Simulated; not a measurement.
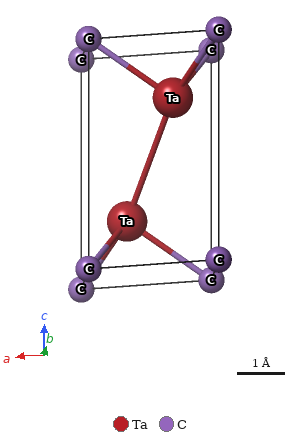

Lattice vibrations of solid Ta2C (a generated structure), space group P-3m1 (No. 164), at the zone centre. A ball-and-stick model of the cell of the calculation, seen from a free direction.

All numbers below come from DFT PBE, scalar-relativistic, plane waves, PAW. Settings: plane-wave cutoff 420 eV; k-point mesh 18 × 18 × 10; occupations fermi dirac; smearing width 0.15 eV; no spin polarisation.

The frequencies depend somewhat on the k-mesh and the smearing.

Give the spectrum at this point.

The calculation's cell holds 3 atoms, so there are 6 optical modes, in 4 levels. The optical modes span E_g + A₁g + A₂u + E_u. No level is unstable.

| level | symmetry | frequency (cm⁻¹) | activity |
| --- | --- | --- | --- |
| 1 | E_g | 124 | Raman-active |
| 2 | A₁g | 212 | Raman-active |
| 3 | A₂u | 625 | infrared-active |
| 4 | E_u | 645 | infrared-active |

The crystal is a metal, so free carriers screen the infrared response.

The modes drawn as arrows (one member of each degenerate set):

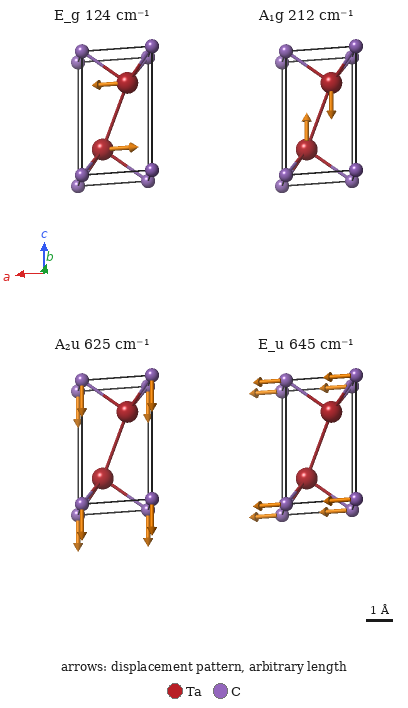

Cost: the PBE phonon run behind this needed 6.8 min of wall time on one thread of Intel Xeon at 2.7 GHz, with a peak memory of 1.9 GiB. The command was `dft run input.yaml --threads 1 --pin off --max-ram 2560MiB --backend cpu --events-out ev --progress --plain --runs-dir out`. The host was shared, and the program was a development build.
